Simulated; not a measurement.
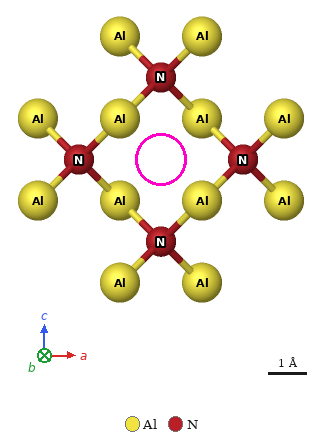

Perfect AlN. Style: ball-and-stick. Shown: the atoms within 4.6 Å of one point, in a slice 4.2 Å thick across the line of sight, along the b axis.

Theory: DFT, PBEsol, PAW, plane waves. (plane-wave cutoff 420 eV; k-point mesh 1 × 1 × 1; mesh shifted by (0.25, 0.25, 0.25); collinear spin) Fermi-Dirac smearing of 0.01 eV. The axes drawn are those of the host's conventional cell.

An extra aluminium atom is put between the host's atoms (an interstitial) at the ringed place, in charge state 0. The supercell has 64 sites, and the atoms are relaxed at the host's cell.

Question: Predict the relaxed surroundings of the defect.

Answer: The Al atom starts at a place that has, in the undisturbed host, about 4 Al at 1.89 to 1.90 Å, 6 N at 2.18 to 2.19 Å around it and ends with 6 N at 2.05 to 2.07 Å, 4 Al at 2.24 Å. Of the host's atoms, an aluminium atom moves furthest from its site, by 0.35 Å. The cell's net moment is 1.00 μB.

The relaxed defect, seen from the same direction:

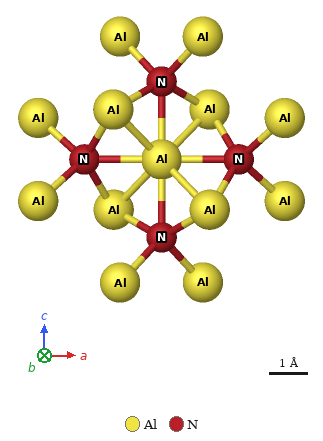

The PBEsol relaxation behind this (65 atoms in its input) took 88 s (wall time) on 7 threads of Arm Neoverse V2. Launch command: `dft run in.yaml --threads 7 --pin off --max-ram 13300MiB --runs-dir r --events-out ev --progress --plain`. The machine was shared, and the program was a development build.
